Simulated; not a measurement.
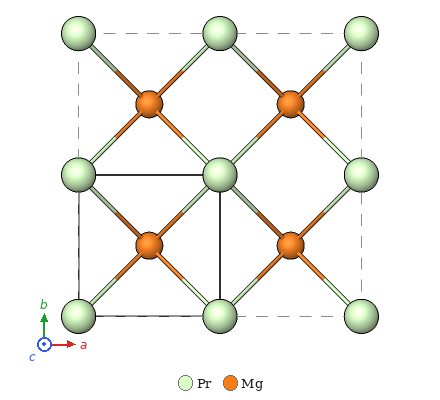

The structure, seen along [001]; the drawing may span several cells.

Structure (in its standard cell), the input geometry of an electronic-structure calculation (not necessarily at equilibrium):

```cif
data_structure
_symmetry_space_group_name_H-M 'Pm-3m'
_symmetry_Int_Tables_number 221
_cell_length_a 3.8929
_cell_length_b 3.8929
_cell_length_c 3.8929
_cell_angle_alpha 90.000
_cell_angle_beta 90.000
_cell_angle_gamma 90.000
_cell_volume 59.00
loop_
_atom_site_label
_atom_site_type_symbol
_atom_site_symmetry_multiplicity
_atom_site_Wyckoff_symbol
_atom_site_fract_x
_atom_site_fract_y
_atom_site_fract_z
_atom_site_occupancy
Pr1 Pr 1 a 0.00000 0.00000 0.00000 1
Mg1 Mg 1 b 0.50000 0.50000 0.50000 1
```

What does the kinematic electron diffraction pattern along [001] look like at 300 kV (B = 0.5 Å²)?

Answer. The spots form a square net with both shortest vectors at d = 3.89 Å, 90.0° apart. They are 1 0 0 and 0 1 0. The pattern has symmetry 4mm. No reflection of this zone is absent.

Strongest reflections with d > 1.16 Å, one of each family (|F|² from tabulated Gaussian fits of the electron scattering factors, times a small damping for the curvature of the Ewald sphere):

```json
{"hkl": "1 1 0", "d (Å)": "2.753", "I (strongest = 100)": "100"}
{"hkl": "2 0 0", "d (Å)": "1.946", "I (strongest = 100)": "51"}
{"hkl": "1 0 0", "d (Å)": "3.893", "I (strongest = 100)": "47"}
{"hkl": "2 2 0", "d (Å)": "1.376", "I (strongest = 100)": "23"}
{"hkl": "3 1 0", "d (Å)": "1.231", "I (strongest = 100)": "17"}
{"hkl": "2 1 0", "d (Å)": "1.741", "I (strongest = 100)": "14"}
```

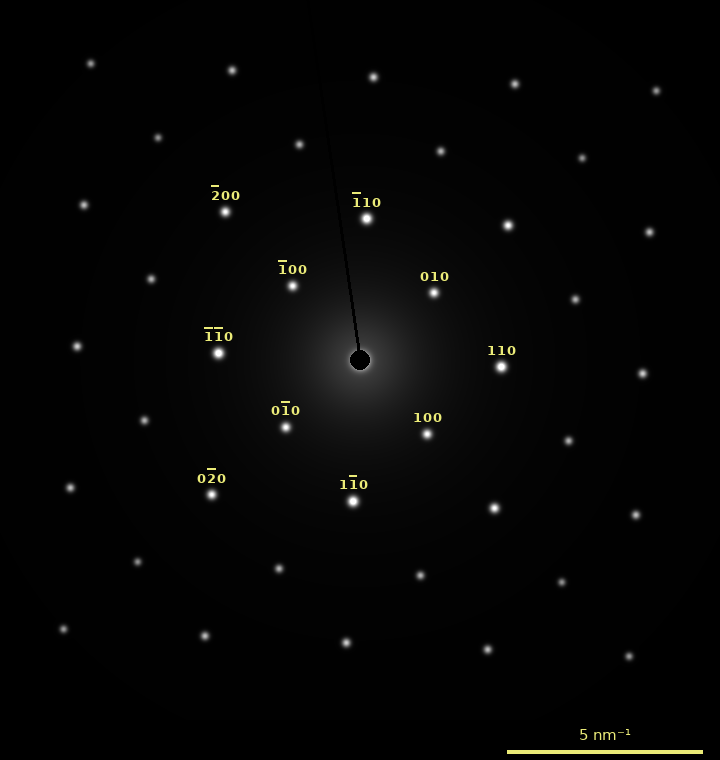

Calculated pattern, seen from the source side with [001] pointing towards the source.

Timing: the PBEsol single point behind this (2 atoms in its input) was stopped at its time limit after 82 s of wall time on 4 threads (processor not recorded). The program was a development build.
